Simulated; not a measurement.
# HfN/GaN/W: conductance against the thickness of the layer, part 4 of 7

Aim: the conductance of HfN/GaN/W junctions as the barrier thickens. The lower electrode is HfN rock salt(001), the upper one W bcc(001); the barrier is GaN zinc blende(001) (Ga and Ga faces). In the first transport cell, after relaxation, the nearest pair of electrode and barrier is Hf–Ga at 3.03 Å, at a slant, at the lower face and W–Ga at 2.83 Å, at a slant, at the upper one. All share a net of side 3.203 Å, which strains the lower electrode by +0.0 %, the upper one by +1.0 % and the barrier by -0.4 %, against typed lattice constants near PBE's. The first steps treat the bulk electrodes alone.

PBE DFT, plane waves, PAW files (the session's first sound run).

So far, transmission at the Fermi level (a spin, zone mean): step 5 (the open system: T(E)) 3.6e-4. Also channels of the lower lead: step 5 1.44.

## 6. Conductance on a fine mesh, atomic planes in the barrier 5, gap between the electrodes 9.07 Å

Level of this step: PBE DFT, plane waves, PAW files; ballistic transmission by layer matching between semi-infinite leads.

System of this step: HfN/GaN/W. The cell holds 40 atoms: 14 N, 12 Hf, 3 Ga and 11 W. Cell: a = 3.203 Å, b = 3.203 Å, c = 63.793 Å, α = 90.0°, β = 90.0°, γ = 90.0°. Regions: left electrode, 24 atoms (12 N and 12 Hf); barrier, 5 atoms (3 Ga and 2 N); right electrode, 11 atoms (11 W). Vacuum lies along c.

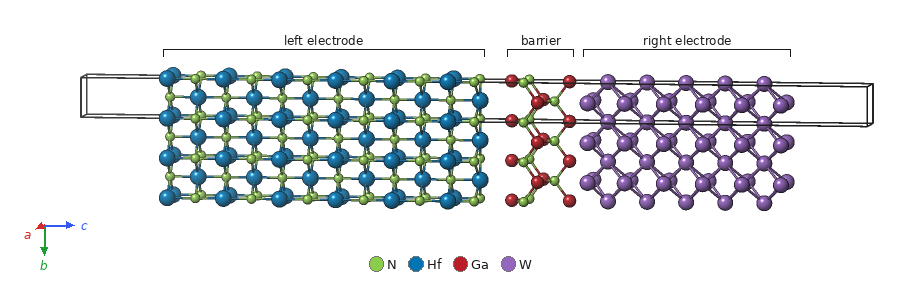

The cell of this step (nitrogen green, hafnium blue, gallium red, tungsten purple). 1×3×1 cells are drawn. Some periodic images of atoms are drawn too.

The conductance needs T(E) within ten thermal energies of the Fermi level, on steps under 1.5 kT, and a finer mesh (26×26), since the current can rest on few wavevectors.

Contents of input.yaml:

```yaml
crystal:
  lattice:
    - [3.203, 0.0, 0.0]
    - [0.0, 3.203, 0.0]
    - [0.0, 0.0, 63.793347335]
  atoms:
    - { symbol: "N", position: [0.5, 0.5, 0.1097293102] }
    - { symbol: Hf, position: [0.0, 0.0, 0.1097293102] }
    - { symbol: "N", position: [0.0, 0.0, 0.145423095] }
    - { symbol: Hf, position: [0.5, 0.5, 0.145423095] }
    - { symbol: "N", position: [0.5, 0.5, 0.1811168797] }
    - { symbol: Hf, position: [0.0, 0.0, 0.1811168797] }
    - { symbol: "N", position: [0.0, 0.0, 0.2168106645] }
    - { symbol: Hf, position: [0.5, 0.5, 0.2168106645] }
    - { symbol: "N", position: [0.5, 0.5, 0.2525044492] }
    - { symbol: Hf, position: [0.0, 0.0, 0.2525044492] }
    - { symbol: "N", position: [0.0, 0.0, 0.2881982339] }
    - { symbol: Hf, position: [0.5, 0.5, 0.2881982339] }
    - { symbol: "N", position: [0.5, 0.5, 0.3238920187] }
    - { symbol: Hf, position: [0.0, 0.0, 0.3238920187] }
    - { symbol: "N", position: [0.0, 0.0, 0.3595858034] }
    - { symbol: Hf, position: [0.5, 0.5, 0.3595858034] }
    - { symbol: "N", position: [0.5, 0.5, 0.3952795882] }
    - { symbol: Hf, position: [0.0, 0.0, 0.3952795882] }
    - { symbol: "N", position: [0.0, 0.0, 0.4309733729] }
    - { symbol: Hf, position: [0.5, 0.5, 0.4309733729] }
    - { symbol: "N", position: [0.5, 0.5, 0.4666671577] }
    - { symbol: Hf, position: [0.0, 0.0, 0.4666671577] }
    - { symbol: "N", position: [0.0, 0.0, 0.5001110037] }
    - { symbol: Hf, position: [0.5, 0.5, 0.5040813605] }
    - { symbol: Ga, position: [0.5, 0.0, 0.5443337942] }
    - { symbol: "N", position: [0.0, 0.0, 0.5629241892] }
    - { symbol: Ga, position: [0.0, 0.5, 0.580639059] }
    - { symbol: "N", position: [0.5, 0.5, 0.5986156788] }
    - { symbol: Ga, position: [0.5, 0.0, 0.6177526485] }
    - { symbol: W, position: [0.0, 0.5, 0.644303972] }
    - { symbol: W, position: [0.5, 0.0, 0.6666368666] }
    - { symbol: W, position: [0.0, 0.5, 0.6914850692] }
    - { symbol: W, position: [0.5, 0.0, 0.7163332717] }
    - { symbol: W, position: [0.0, 0.5, 0.7411814743] }
    - { symbol: W, position: [0.5, 0.0, 0.7660296769] }
    - { symbol: W, position: [0.0, 0.5, 0.7908778795] }
    - { symbol: W, position: [0.5, 0.0, 0.815726082] }
    - { symbol: W, position: [0.0, 0.5, 0.8405742846] }
    - { symbol: W, position: [0.5, 0.0, 0.8654224872] }
    - { symbol: W, position: [0.0, 0.5, 0.8902706898] }
kpoints:
  mp_grid: { grid: [8, 8, 1] }
scf:
  occupations: { method: fermi_dirac, width: 0.1 }
  max_iter: 150
hamiltonian:
  xc: pbe
output:
  transmission:
    kmesh: [26, 26]
    e_range: [-0.26, 0.27]
    de: 0.0375
    leads: [[10, 12], [34, 35]]
```

Command:

```
dft run input.yaml --threads 8 --pin off --max-ram 24576MiB --backend cpu --events-out ev --progress --plain --runs-dir out
```

Numbers of over 12 decimals in the logs are rounded to 6 here.

What it wrote:

```text
[...]
Crystal: 40 atoms, lattice volume = 654.469 Å³
Basis set: ecut = 420 eV, 12813 PW (Γ)
Bands: 345, of which v1, the nominal top of the filled ones, is band 288 counted from 1 (287 counted from 0)
Symmetry: 4 space group operations
[...]
k-points: 25 of 64
[...]
SCF iter   1: F=—  HF=-319651.648447 eV  |F-HF|=—  |Δ(HF+E_count)|=         —  Δρ=1.61e-2  dr2=6.67e2  ethr=1.77e-3  ⟨swp⟩=6.8  Hψ=34009  notcnv=0  defer=150
[...]
SCF iter  12: F=-319650.121367 eV  HF=-319650.121367 eV  |F-HF|=2.05e-8  |Δ(HF+E_count)|=   1.40e-8  Δρ=9.25e-7  dr2=2.28e-8  ethr=1.74e-11  ⟨swp⟩=14.5  Hψ=35854  notcnv=0
SCF 1 converged in 12 iterations: F = -319650.121367 eV  dr2 = 2.28e-8
[...]
transmission: 942 of 9408 steps passed
transmission: 1886 of 9408 steps passed
[...]
transmission: 9408 of 9408 steps passed
SCF converged after 12 iterations
Free energy (F): -319650.121367 eV
[...]
Internal energy: -319649.564151 eV  (E = F + TS)
E sigma→0 (E₀):  -319649.842759 eV
Entropy (-TS):   -0.557216 eV (-13.930 meV/atom)
Fermi energy:    16.417774 eV
[...]
--- Band table (eV; the first three rows and the last of 25) ---
  k-point 0: bands = [... 284 lower, 15.5036, 15.5062, 15.7663, 15.7914, 15.7920, 15.8349, 15.9546, 16.0169, ... 53 higher]
  k-point 1: bands = [... 284 lower, 15.7278, 15.8043, 15.8129, 15.8643, 16.1507, 16.2134, 16.2827, 16.2949, ... 53 higher]
  k-point 2: bands = [... 284 lower, 16.2167, 16.3106, 16.4326, 16.4650, 16.6888, 16.7205, 16.7673, 16.8130, ... 53 higher]
  k-point 24: bands = [... 284 lower, 15.6902, 15.9307, 16.0664, 16.1605, 16.4935, 16.5425, 16.6993, 16.8501, ... 53 higher]
--- Transmission ---
  basis      : 89 plane waves across, 48 finite elements along
  points     : 196, standing for a mesh of 26 x 26
  filling    : by the input's occupations and mesh, since the crystals that have channels conduct as metals do. If one of these is a semiconductor, that mesh has misplaced its level
[...]
filled         : 14.1 meV under the level at which it is neutral
    channels       : 1.408284e0 a spin
    conductance    : 1.0523e15 S/m² at 300 K; may be off by some 0.0 % by where its bands' edges are placed, 4.2 % from the k-mesh, 0.5 % from the distance to neutral
    slowest decay  : 0.0040 /Å at (0.0385, 0.1154)
[...]
filled         : 34.9 meV under the level at which it is neutral
    channels       : 1.215976e0 a spin
[...]
slowest decay  : 0.0164 /Å at (0.2692, 0.2692)
  junction   : crystal 0 to crystal 1, 18.83 to 48.77 Å
    transmission   : 1.206735e-2 a spin
    conductance    : 7.7289e12 S/m² at 300 K (6.0245e12 on every other point, 7.5369e12 on every other energy)
    error estimate : 2.5 % from the energy spacing and 0.6 % from band edges of the leads and from resonances (wavevectors taken as independent; lower de), 48.9 % from the k-mesh, 31.2 % from the steps of its leads' Hamiltonians or their offsets (lay more layers), 5.9 % from the distance to neutral
    resistance     : 1.2837e-1 Ω µm² beyond half of each lead's own
```

Wall time 3.3 min (8 threads of Intel Xeon 6975P-C (Granite Rapids), shared host); peak memory 9.9 GiB; 21 min of CPU time.

This step gave:

| Quantity | Value |
| --- | --- |
| free energy | -319650.1214 eV |
| Fermi energy | 16.42 eV |
| transmission at the Fermi level (a spin, zone mean) | 0.01207 |
| channels of the lower lead | 1.408 |
| channels of the upper lead | 1.216 |
| potential step in the lower lead | 9 meV |
| ballistic conductance of the lower lead | 1.05e15 S/m² |
| potential step in the upper lead | 25.2 meV |
| ballistic conductance of the upper lead | 9.23e14 S/m² |
| junction conductance | 7.73e12 S/m² |
| error estimates by source, in the log's order | 2.5, 0.6, 48.9, 31.2, 5.9 % |
| resistance-area product beyond the leads | 0.1284 Ω um² |

One spin. The transmission, zone mean by energy, zero at the Fermi level:

```tsv
energy (eV)	transmission, zone mean
-0.260	0.0250
-0.223	0.0235
-0.185	0.0187
-0.147	0.0150
-0.110	0.0122
-0.072	0.00972
-0.035	0.00935
0.003	0.0121
0.040	0.00907
0.077	0.00822
0.115	0.00909
0.152	0.00875
0.190	0.0109
0.228	0.0141
0.265	0.0126
```

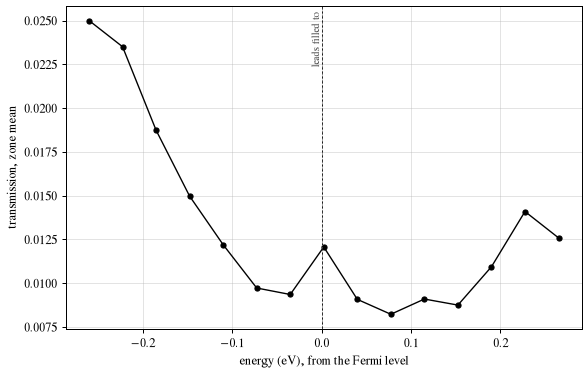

Transmission, zone mean against energy.

One spin. The open channels, zone mean by energy, zero at the Fermi level:

```tsv
energy (eV)	lower lead	upper lead
-0.260	1.30	1.15
-0.223	1.30	1.15
-0.185	1.33	1.14
-0.147	1.36	1.14
-0.110	1.37	1.20
-0.072	1.36	1.22
-0.035	1.36	1.19
0.003	1.41	1.22
0.040	1.42	1.20
0.077	1.42	1.28
0.115	1.43	1.29
0.152	1.41	1.35
0.190	1.41	1.41
0.228	1.44	1.5
0.265	1.44	1.66
```

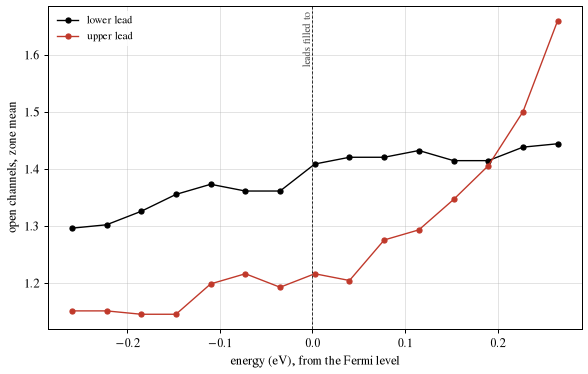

Open channels, zone mean against energy.

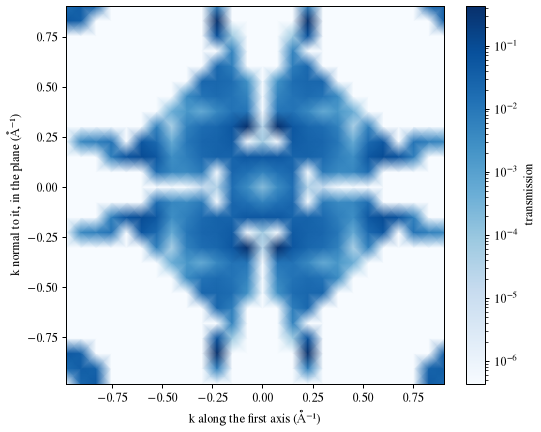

Transmission over k1 and k2. At 0.0025 eV from the Fermi level; zeros and values more than six decades under the largest are shown at that floor.

G = 7.7e12 S/m² (1/G = 0.129 Ω µm²). The largest error estimate is 49 %, from the mesh across the current. In the worse lead the potential repeats within 25.2 meV, which the program flags as too much for a lead, so G carries that doubt. By hand, Landauer's formula with T at one energy: G = (e²/h) ΣT / A = 3.874e-5 S × 0.0241 / 10.26 Å² = 9.1e12 S/m², with T summed over both spins. The printed value averages T over the Fermi window and is 0.85 times this.

## 7. Conductance on a fine mesh, atomic planes in the barrier 7, gap between the electrodes 11.36 Å

System of this step: HfN/GaN/W. The cell holds 42 atoms: 15 N, 12 Hf, 4 Ga and 11 W. Cell: a = 3.203 Å, b = 3.203 Å, c = 66.077 Å, α = 90.0°, β = 90.0°, γ = 90.0°. Regions: left electrode, 24 atoms (12 N and 12 Hf); barrier, 7 atoms (4 Ga and 3 N); right electrode, 11 atoms (11 W). Vacuum lies along c.

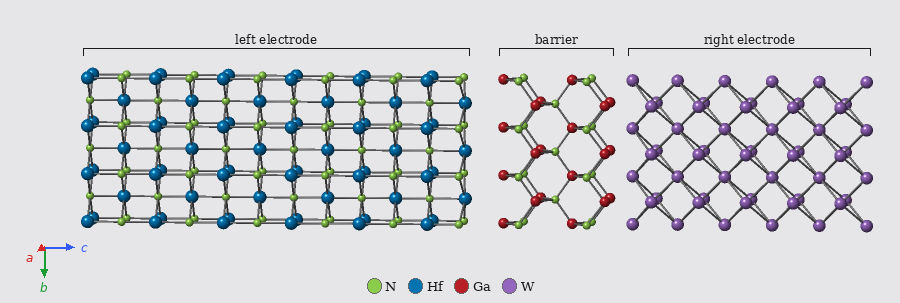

The cell of this step (nitrogen green, hafnium blue, gallium red, tungsten purple). 1×3×1 cells are drawn. Some periodic images of atoms are drawn too.

Barrier layers are added or taken out in the middle, and the relaxed faces stay.

Contents of input.yaml:

```yaml
crystal:
  lattice:
    - [3.203, 0.0, 0.0]
    - [0.0, 3.203, 0.0]
    - [0.0, 0.0, 66.0767059051]
  atoms:
    - { symbol: "N", position: [0.5, 0.5, 0.1059374844] }
    - { symbol: Hf, position: [0.0, 0.0, 0.1059374844] }
    - { symbol: "N", position: [0.0, 0.0, 0.1403978283] }
    - { symbol: Hf, position: [0.5, 0.5, 0.1403978283] }
    - { symbol: "N", position: [0.5, 0.5, 0.1748581721] }
    - { symbol: Hf, position: [0.0, 0.0, 0.1748581721] }
    - { symbol: "N", position: [0.0, 0.0, 0.209318516] }
    - { symbol: Hf, position: [0.5, 0.5, 0.209318516] }
    - { symbol: "N", position: [0.5, 0.5, 0.2437788599] }
    - { symbol: Hf, position: [0.0, 0.0, 0.2437788599] }
    - { symbol: "N", position: [0.0, 0.0, 0.2782392038] }
    - { symbol: Hf, position: [0.5, 0.5, 0.2782392038] }
    - { symbol: "N", position: [0.5, 0.5, 0.3126995477] }
    - { symbol: Hf, position: [0.0, 0.0, 0.3126995477] }
    - { symbol: "N", position: [0.0, 0.0, 0.3471598915] }
    - { symbol: Hf, position: [0.5, 0.5, 0.3471598915] }
    - { symbol: "N", position: [0.5, 0.5, 0.3816202354] }
    - { symbol: Hf, position: [0.0, 0.0, 0.3816202354] }
    - { symbol: "N", position: [0.0, 0.0, 0.4160805793] }
    - { symbol: Hf, position: [0.5, 0.5, 0.4160805793] }
    - { symbol: "N", position: [0.5, 0.5, 0.4505409232] }
    - { symbol: Hf, position: [0.0, 0.0, 0.4505409232] }
    - { symbol: "N", position: [0.0, 0.0, 0.4828290776] }
    - { symbol: Hf, position: [0.5, 0.5, 0.486662234] }
    - { symbol: Ga, position: [0.5, 0.0, 0.5255236974] }
    - { symbol: "N", position: [0.0, 0.0, 0.5434716794] }
    - { symbol: Ga, position: [0.0, 0.5, 0.560574391] }
    - { symbol: "N", position: [0.5, 0.5, 0.5779653852] }
    - { symbol: Ga, position: [0.5, 0.0, 0.5951607091] }
    - { symbol: "N", position: [0.0, 0.0, 0.6124859878] }
    - { symbol: Ga, position: [0.0, 0.5, 0.6309616569] }
    - { symbol: W, position: [0.5, 0.0, 0.6565954681] }
    - { symbol: W, position: [0.0, 0.5, 0.6781566232] }
    - { symbol: W, position: [0.5, 0.0, 0.7021461668] }
    - { symbol: W, position: [0.0, 0.5, 0.7261357104] }
    - { symbol: W, position: [0.5, 0.0, 0.750125254] }
    - { symbol: W, position: [0.0, 0.5, 0.7741147976] }
    - { symbol: W, position: [0.5, 0.0, 0.7981043412] }
    - { symbol: W, position: [0.0, 0.5, 0.8220938848] }
    - { symbol: W, position: [0.5, 0.0, 0.8460834284] }
    - { symbol: W, position: [0.0, 0.5, 0.870072972] }
    - { symbol: W, position: [0.5, 0.0, 0.8940625156] }
kpoints:
  mp_grid: { grid: [8, 8, 1] }
scf:
  occupations: { method: fermi_dirac, width: 0.1 }
  max_iter: 150
hamiltonian:
  xc: pbe
output:
  transmission:
    kmesh: [26, 26]
    e_range: [-0.26, 0.27]
    de: 0.0375
    leads: [[10, 12], [36, 37]]
```

What it wrote:

```text
[...]
Crystal: 42 atoms, lattice volume = 677.895 Å³
Basis set: ecut = 420 eV, 13293 PW (Γ)
Bands: 356, of which v1, the nominal top of the filled ones, is band 297 counted from 1 (296 counted from 0)
Symmetry: 4 space group operations
[...]
k-points: 25 of 64
[...]
SCF iter   1: F=—  HF=-323819.489171 eV  |F-HF|=—  |Δ(HF+E_count)|=         —  Δρ=1.55e-2  dr2=6.62e2  ethr=1.77e-3  ⟨swp⟩=6.9  Hψ=34813  notcnv=0  defer=176
[...]
SCF iter  12: F=-323818.019026 eV  HF=-323818.019026 eV  |F-HF|=2.35e-8  |Δ(HF+E_count)|=   3.17e-8  Δρ=7.19e-7  dr2=2.89e-8  ethr=1.69e-11  ⟨swp⟩=13.8  Hψ=34327  notcnv=0
SCF 1 converged in 12 iterations: F = -323818.019026 eV  dr2 = 2.89e-8
[...]
transmission: 1007 of 9996 steps passed
transmission: 2003 of 9996 steps passed
[...]
transmission: 9996 of 9996 steps passed
SCF converged after 12 iterations
Free energy (F): -323818.019026 eV
[...]
Internal energy: -323817.463323 eV  (E = F + TS)
E sigma→0 (E₀):  -323817.741174 eV
Entropy (-TS):   -0.555703 eV (-13.231 meV/atom)
Fermi energy:    16.208361 eV
[...]
--- Band table (eV; the first three rows and the last of 25) ---
  k-point 0: bands = [... 293 lower, 15.2942, 15.2969, 15.5570, 15.5823, 15.5828, 15.6255, 15.7222, 15.7562, ... 55 higher]
  k-point 1: bands = [... 293 lower, 15.5184, 15.5950, 15.6035, 15.6566, 15.9424, 16.0072, 16.0449, 16.0855, ... 55 higher]
  k-point 2: bands = [... 293 lower, 16.0073, 16.1010, 16.2234, 16.2557, 16.4823, 16.5101, 16.5580, 16.6047, ... 55 higher]
  k-point 24: bands = [... 293 lower, 15.5400, 15.6936, 15.8675, 15.9517, 16.2851, 16.3135, 16.4902, 16.6418, ... 55 higher]
--- Transmission ---
  basis      : 89 plane waves across, 51 finite elements along
  points     : 196, standing for a mesh of 26 x 26
[...]
filled         : 13.4 meV under the level at which it is neutral
    channels       : 1.408284e0 a spin
[...]
slowest decay  : 0.0034 /Å at (0.0385, 0.1154)
[...]
filled         : 35.2 meV under the level at which it is neutral
    channels       : 1.215976e0 a spin
[...]
slowest decay  : 0.0165 /Å at (0.2692, 0.2692)
  junction   : crystal 0 to crystal 1, 18.83 to 51.06 Å
    transmission   : 1.778483e-3 a spin
[...]
resistance     : 7.7932e-1 Ω µm² beyond half of each lead's own
```

The job ended after 3.5 min (8 threads; peak memory 11 GiB; 22 min of CPU time).

Numbers from this step:

```
free energy                                         : -323818.0190 eV
Fermi energy                                        : 16.21 eV
transmission at the Fermi level (a spin, zone mean) : 0.001778
potential step in the lower lead                    : 8.9 meV
potential step in the upper lead                    : 24.9 meV
junction conductance                                : 1.28e12 S/m²
error estimates by source, in the log's order       : 2, 2.2, 38, 29.7, 7.4 %
resistance-area product beyond the leads            : 0.7793 Ω um²
```

One spin. Table of transmission, zone mean by energy, zero at the Fermi level:

```tsv
energy (eV)	transmission, zone mean
-0.260	0.00597
-0.223	0.00488
-0.185	0.00329
-0.147	0.00262
-0.110	0.00215
-0.072	0.00174
-0.035	0.00174
0.003	0.00178
0.040	0.00152
0.077	0.00127
0.115	0.00129
0.152	0.00141
0.190	0.00145
0.228	0.00199
0.265	0.00235
```

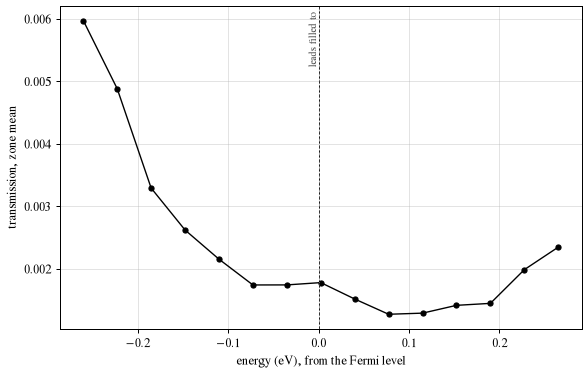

Transmission, zone mean against energy.

One spin. Open channels, zone mean against energy, zero at the Fermi level:

```tsv
energy (eV)	lower lead	upper lead
-0.260	1.30	1.15
-0.223	1.30	1.15
-0.185	1.33	1.15
-0.147	1.36	1.14
-0.110	1.37	1.20
-0.072	1.36	1.22
-0.035	1.36	1.19
0.003	1.41	1.22
0.040	1.42	1.23
0.077	1.42	1.28
0.115	1.43	1.29
0.152	1.40	1.35
0.190	1.41	1.41
0.228	1.44	1.5
0.265	1.44	1.66
```

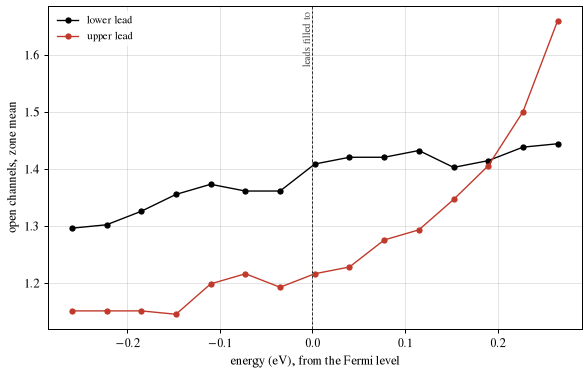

Open channels, zone mean, plotted against energy.

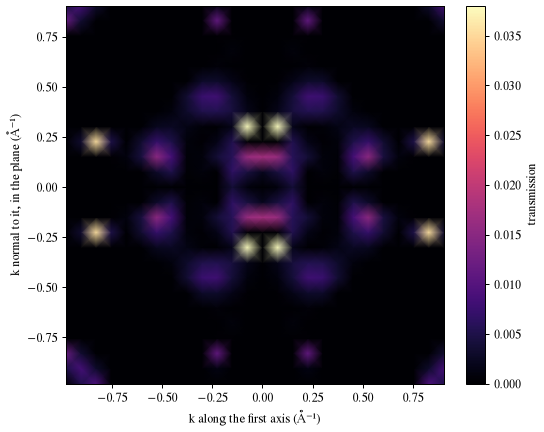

Transmission over k1 and k2. At 0.0025 eV from the Fermi level.

G = 1.3e12 S/m² (1/G = 0.780 Ω µm²), 0.17 times the step before of this kind. The largest error estimate is 38 %, from the mesh across the current. In the worse lead the potential repeats within 24.9 meV, which the program lets pass, though it still puts 30 % of error on the junction's conductance through them.

(Part 4 of 7 ends here.)

[Logs are printed without paths, hosts, clocks, repeated set-up lines and the standing remarks that a program may print on its own settings, such as how far it seeks lower states.]

[Hosts, paths, dates, database ids (printed as entryN), source tags and the programs' standing remarks are cut or masked in the printed files.]
